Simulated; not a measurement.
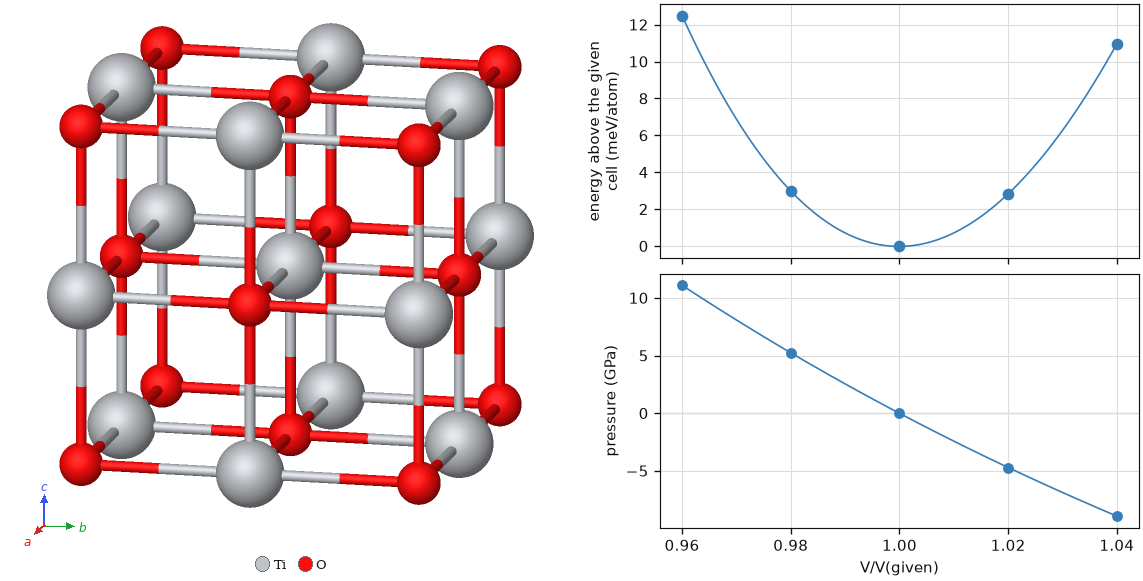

The picture above shows the energy above the given cell and pressure against V/V(given) for TiO, space group Fm-3m (No. 225) (cell built by us, not taken from a database). The conventional cell is drawn beside the plot.

Cell as given: a = 2.987 Å, b = 2.987 Å, c = 2.987 Å, α = 60.00°, β = 60.00°, γ = 60.00°; 2 atoms.

Calculation: plane-wave density functional theory, PAW datasets, Gaussian smearing 0.05 eV: equation of state, the given cell scaled in volume with shape and atoms relaxed at each volume (as far as symmetry leaves them free); third-order Birch-Murnaghan fit. Level: PBEsol, collinear spin. The state reached is without moments.

PAW set soft_2; wave cutoff 420 eV; k mesh 12×12×12.

V(given) is 9.42 Å³/atom.

Q: What equilibrium volume and bulk modulus follow from the curve?

A: A third-order Birch–Murnaghan fit gives V0 = 9.42 Å³/atom, B0 = 249 GPa and B′ = 4.2.

Q: Read off the course of the pressure.

A: It falls from 11.1 GPa at V/V(given) 0.96 to −8.9 GPa at 1.04, and changes sign near 1.00.

Caveats: in some of the runs the starting moments died away.

Run times: 5 of the runs behind this (inputs of 2 atoms) needed 0.81 to 1.1 s of wall time each (median 0.86 s), on 4 threads (processor not recorded). The program was a development build.
